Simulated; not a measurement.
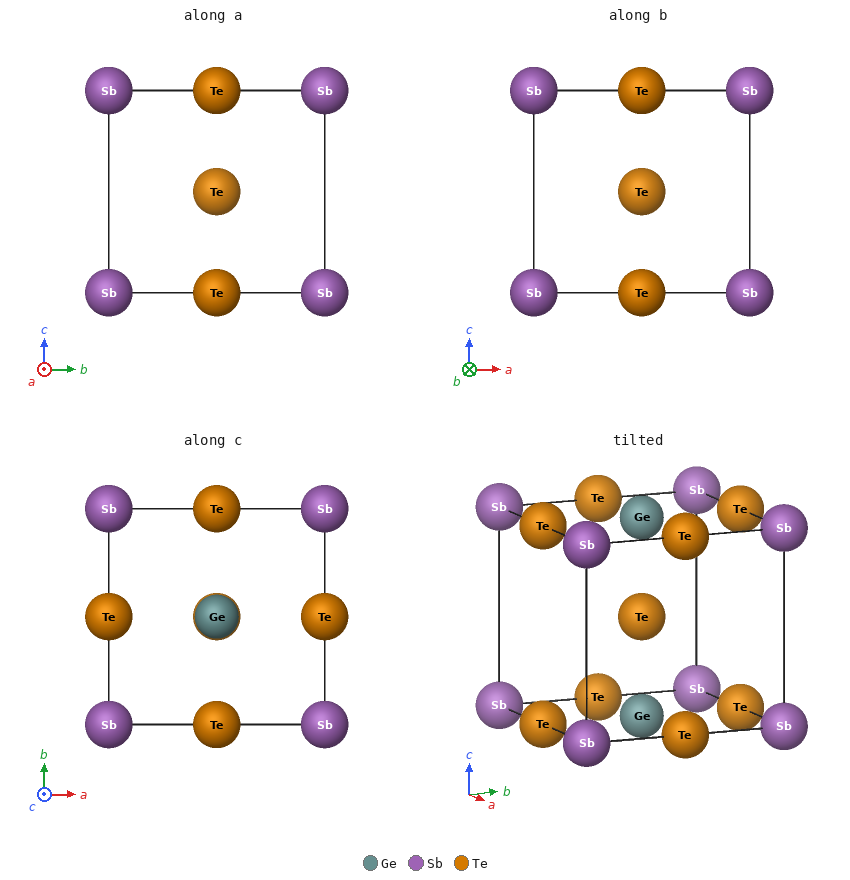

A spheres-only rendering, viewed along the a axis, along the b axis, along the c axis and slightly off an axis. The lines enclose the conventional unit cell; boundary atoms appear with their images.

Lattice parameters: a = 5.9182 Å, b = 5.9182 Å, c = 5.5432 Å, α = 90.000°, β = 90.000°, γ = 90.000°.

Put the structure into a CIF with its space group and independent sites.

Answer.
```cif
data_structure
_symmetry_space_group_name_H-M 'P 4/m m m'
_symmetry_Int_Tables_number 123
_cell_length_a 5.9182
_cell_length_b 5.9182
_cell_length_c 5.5432
_cell_angle_alpha 90.000
_cell_angle_beta 90.000
_cell_angle_gamma 90.000
_cell_volume 194.15
loop_
_atom_site_label
_atom_site_type_symbol
_atom_site_symmetry_multiplicity
_atom_site_Wyckoff_symbol
_atom_site_fract_x
_atom_site_fract_y
_atom_site_fract_z
_atom_site_occupancy
Ge1 Ge 1 c 0.5000 0.5000 0.0000 1
Sb1 Sb 1 a 0.0000 0.0000 0.0000 1
Te1 Te 2 f 0.0000 0.5000 0.0000 1
Te2 Te 1 d 0.5000 0.5000 0.5000 1
```

Source of the structure: a random cell made by a generator, so it need not be a real form of the compound. What is shown is the relaxed result from the program, DFT PBE, scalar-relativistic, plane waves, PAW.

Timing: the PBE cell relaxation behind this (5 atoms in its input) took 2 min of wall time on one thread of Intel Xeon Platinum 8259CL (Skylake/Cascade Lake), with a peak memory of 0.72 GiB. The command was `dft run input.yaml --threads 1 --pin off --max-ram 2560MiB --backend cpu --events-out ev --progress --plain --runs-dir out`. The host was shared with other jobs. The program was a development build.
